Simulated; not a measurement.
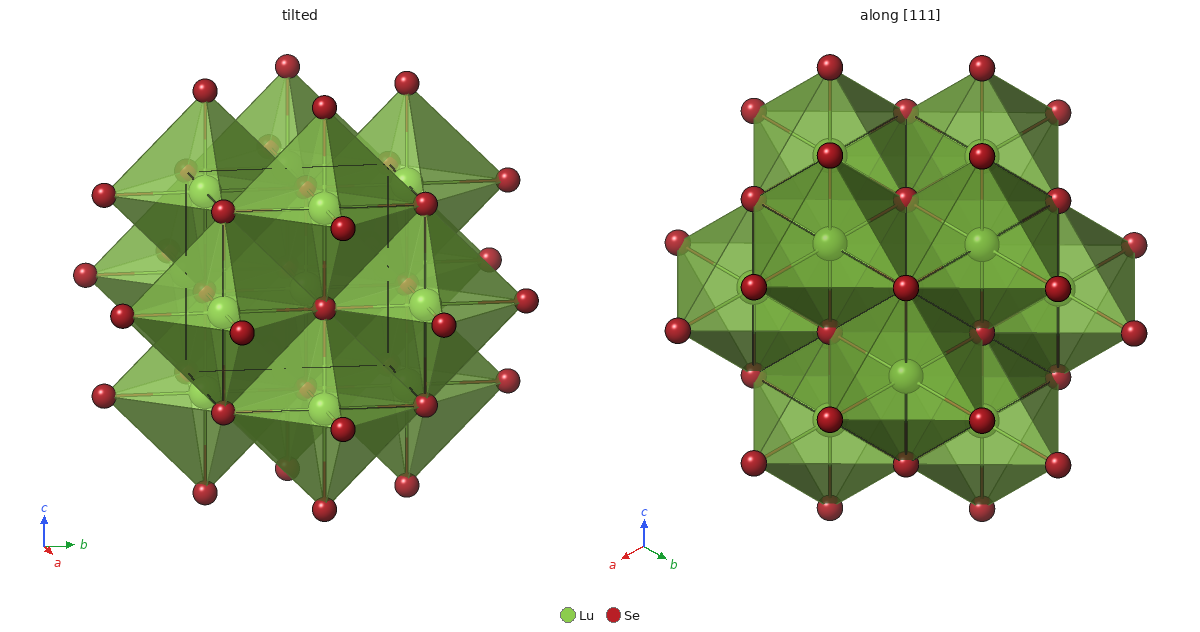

Drawn in the polyhedral manner and seen slightly off an axis and along [111]. The wireframe shows the drawn cell (a repeat of the simulation cell). Some atoms of the next cells are drawn as well. Cell: a = 5.564 Å, b = 5.620 Å, c = 5.620 Å, α = 90.00°, β = 90.00°, γ = 90.00°.

- The solid is LuSe.
- Strictly the space group is I4/mmm (No. 139, within 0.01 Å). It is a distorted form of a face-centred cubic structure, space group Fm-3m (No. 225) within 0.25 Å: rock salt (NaCl type).
- There are 8 atoms in the cell: 4 Lu, 4 Se.
- The polyhedra are LuSe6 octahedra; they share corners and edges.
- Lu is coordinated by six Se in an octahedral arrangement at about 2.8 Å. The neighbours of Se are six Lu in an octahedral arrangement at about 2.8 Å.
- The bonds build a three-dimensional framework.

The structure comes from a structure type known for this compound. The cell was then strained or its atoms displaced on purpose. It went into a calculation with the program.

Timing: the HSE06 single point behind this (2 atoms in its input) needed 34 s on 4 threads of AMD EPYC 7R43 (Zen 3), with a peak memory of 1.7 GiB. The host was shared with other jobs. The program was a development build.
